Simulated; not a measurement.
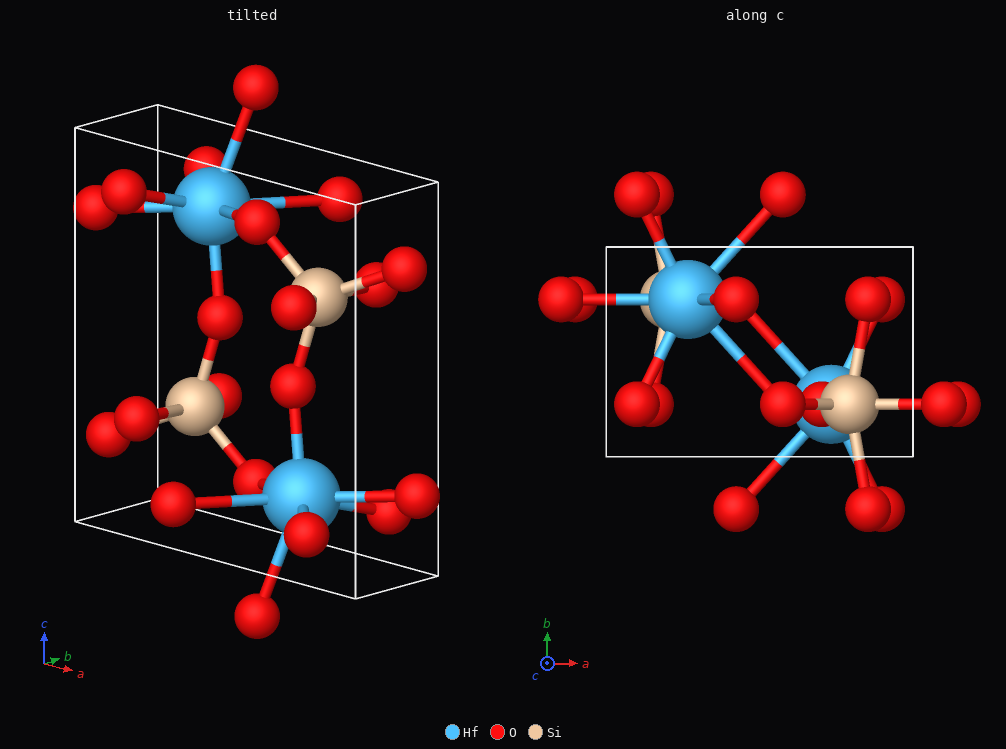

Structure drawing (ball-and-stick), viewed slightly off an axis and along the c axis. One conventional unit cell is framed, with atoms on its boundary repeated. Some atoms of the next cells are drawn as well.

HfSiO4, space group P2_1/m (No. 11), a = 5.35 Å, b = 3.58 Å, c = 6.81 Å, α = 90.00°, β = 101.72°, γ = 90.00°.

Calculation details: unnamed code, difference of finished runs, DFT, PBE0, plane waves, PAW; cutoff 420 eV.

**Classify it as metallic or gapped, with the value.**

An insulator at this level, with a gap of 7.13 eV.

The structure comes from a structure type filled with these elements by a generator (whether the compound takes this form wasn't checked). Earlier steps of the study, as a rule a relaxation of our own, may have changed the cell and positions, so they can lie some per cent off the listed ones. It went into a calculation with the program.
